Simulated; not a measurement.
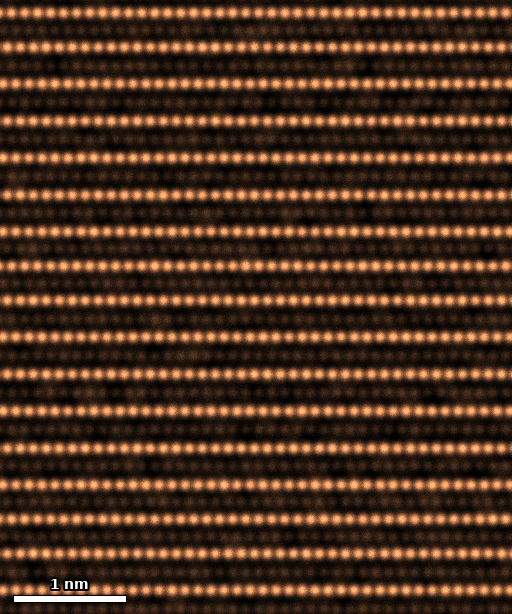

Dark-field STEM-like image of ZrS (P-3m1, No. 164). The image is simulated as a sum over atoms of Z^1.7, blurred by a 0.78 Å probe (no channelling). The probe carries 15 % of its weight in a tail 2.5 times as wide. Shot noise and the speckle of an amorphous layer were added. Structure used: coordinates from a relaxation with DFT PBE, scalar-relativistic, plane waves, PAW; the starting structure was generated, so it need not be a known form of this composition.

```
CELL_PARAMETERS angstrom
3.56982 0.00000 0.00000
-1.78491 3.09155 0.00000
0.00000 0.00000 22.74902
ATOMIC_POSITIONS crystal
Zr 0.33333 0.66667 0.78007
S 0.00000 0.00000 0.85426
Zr 0.66667 0.33333 0.92724
S 0.00000 0.00000 0.00000
Zr 0.33333 0.66667 0.07276
S 0.00000 0.00000 0.14574
Zr 0.66667 0.33333 0.21993
S 0.00000 0.00000 0.28983
Zr 0.33333 0.66667 0.36430
S 0.66667 0.33333 0.43111
Zr 0.00000 0.00000 0.50000
S 0.33333 0.66667 0.56889
Zr 0.66667 0.33333 0.63570
S 0.00000 0.00000 0.71017
```

**Along which zone axis is the crystal seen: [310], [210], [100] or [211]? (Directions equivalent by symmetry count as one.)**

[310]. The projected cells are 1.17 × 22.75 Å, 90° for [310]; 1.78 × 22.75 Å, 90° for [210]; 3.09 × 22.75 Å, 90° for [100]; 3.48 × 3.48 Å, 118° for [211], and the image repeats as the [310] one does.

Time and hardware: the PBE cell relaxation behind this (14 atoms in its input) took 2.8 min of wall time on one thread of Intel Xeon 6975P-C (Granite Rapids), with a peak memory of 0.92 GiB. Launch command: `dft run input.yaml --threads 1 --pin off --max-ram 2560MiB --backend cpu --events-out ev --progress --plain --runs-dir out`. The host was shared, so the time is rough. The program was a development build.
